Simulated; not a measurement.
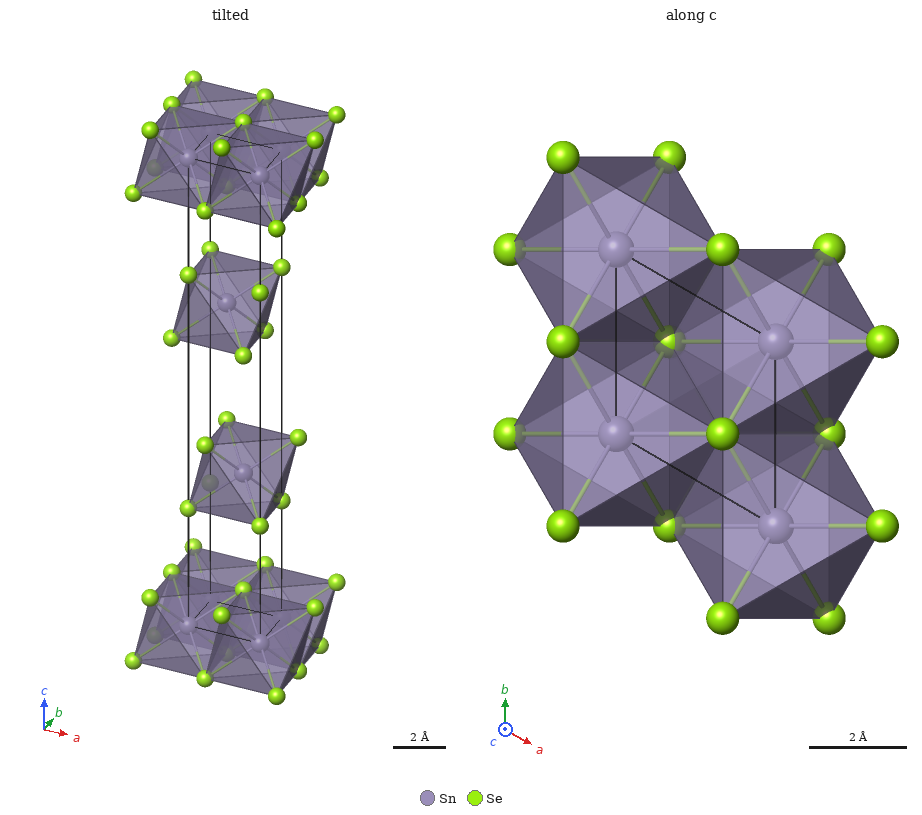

We look at a polyhedral model of the crystal slightly off an axis and along the c axis. Thin lines show the conventional unit cell, with boundary atoms drawn in all their periodic places. Some atoms of the next cells are drawn as well.

SnSe2, cadmium chloride (CdCl₂) type, space group R-3m (No. 166), a = 3.825 Å, b = 3.825 Å, c = 19.005 Å, α = 90.00°, β = 90.00°, γ = 120.00°. The structure comes from a structure type filled with these elements by a generator (whether the compound takes this form wasn't checked). Earlier steps of the study, as a rule a relaxation of our own, may have changed the cell and positions, so they can lie some per cent off the listed ones. It was run through an electronic-structure code as a DFT input.

This one geometry was computed with an electronic-structure code (DFT, plane waves, PAW) at six levels of theory: PBE, PBE0, LDA, r2SCAN, HSE06 and PBE with spin-orbit coupling.

Q: Which level gives the highest pressure at this volume, and what does that say about its equilibrium volume?

A: Highest: PBE (2.9 GPa) and PBE with spin-orbit coupling (2.9 GPa), which points to the largest equilibrium volume. Lowest, with the smallest volume: LDA (-1.5 GPa). Levels within 0.5 GPa of each other can't be told apart.

Q: How does the band gap change with the level of theory?

A: LDA: a gap of 0.14 eV, indirect; PBE: a gap of 0.31 eV, indirect; PBE with spin-orbit coupling: a gap of 0.32 eV, indirect; r2SCAN: a gap of 0.58 eV, indirect; HSE06: a gap of 0.96 eV, indirect; PBE0: a gap of 1.62 eV, indirect.

Q: Collect the results in a table.

A:
| level | cutoff (eV) | k-mesh of the run's cell | gap (eV) | pressure (GPa) |
| --- | --- | --- | --- | --- |
| PBE | 420 | 8×8×8 | 0.31 | 2.9 |
| PBE0 | 420 | 6×6×6 | 1.62 | 0.0 |
| LDA | 420 | 8×8×8 | 0.14 | -1.5 |
| r2SCAN | 500 | 8×8×8 | 0.58 | 0.9 |
| HSE06 | 420 | 6×6×6 | 0.96 | 0.1 |
| PBE with spin-orbit coupling | 420 | 8×8×8 | 0.32 | 2.9 |

Gaps are taken on the k-mesh, the band path or extra points of each run.

Time and hardware: 6 timed runs behind this (inputs of 3 atoms) took 4.7 s to 6.3 min of wall time each (median 18 s), on 2 threads of Intel Xeon Platinum 8259CL (Skylake/Cascade Lake). For example: PBE band structure, 4.7 s; LDA single point, 4.8 s; r2SCAN single point, 8.9 s; PBE0 single point, 6.2 min; HSE06 single point, 6.3 min. Launch command: `dft run input.yaml --threads 2 --pin off --max-ram 2211MiB --backend cpu --events-out ev --progress --plain --runs-dir out`. This isn't a like-for-like benchmark. The hosts were shared, so the times are rough. The program was a development build.
